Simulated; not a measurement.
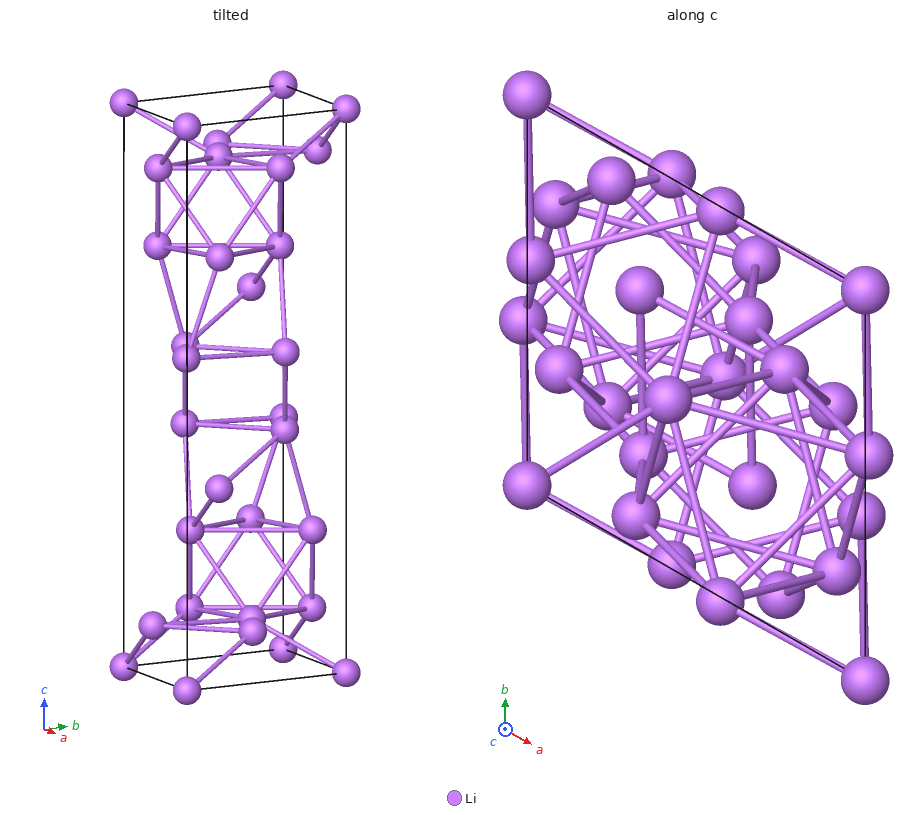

A ball-and-stick picture of a crystal structure, seen slightly off an axis and along the c axis. The conventional unit cell is drawn as a box.

Li, space group R-3 (No. 148), a = 5.845 Å, b = 5.845 Å, c = 14.469 Å, α = 90.00°, β = 90.00°, γ = 120.00°. Starting structure: a structure type filled with this element by a generator (whether the element takes this form wasn't checked). Earlier steps of the study may have refined or changed the cell and positions. A calculation with the program used it as input.

This one geometry was computed with an electronic-structure code (DFT, plane waves, PAW) at three levels of theory: r2SCAN, LDA and PBE.

Question: How does the band gap change with the level of theory?

Answer: All levels give a metal.

Question: Collect the results in a table.

Answer:
| level | cutoff (eV) | k-mesh of the run's cell | gap (eV) | pressure (GPa) |
| --- | --- | --- | --- | --- |
| r2SCAN | 500 | 12×12×12 | metal | 0.5 |
| LDA | 420 | 12×12×12 | metal | -0.8 |
| PBE | 420 | 12×12×12 | metal | 0.0 |

Gaps are taken on the k-mesh, the band path or extra points of each run.

Wall time of the runs with 7 atoms in the input: PBE single point, 3.2 min; r2SCAN single point, 3.3 min; LDA single point, 3.9 min. They ran on one thread of Intel Xeon 6975P-C (Granite Rapids). The times give a sense of scale, and aren't a controlled comparison. The hosts were shared with other jobs. The program was a development build.
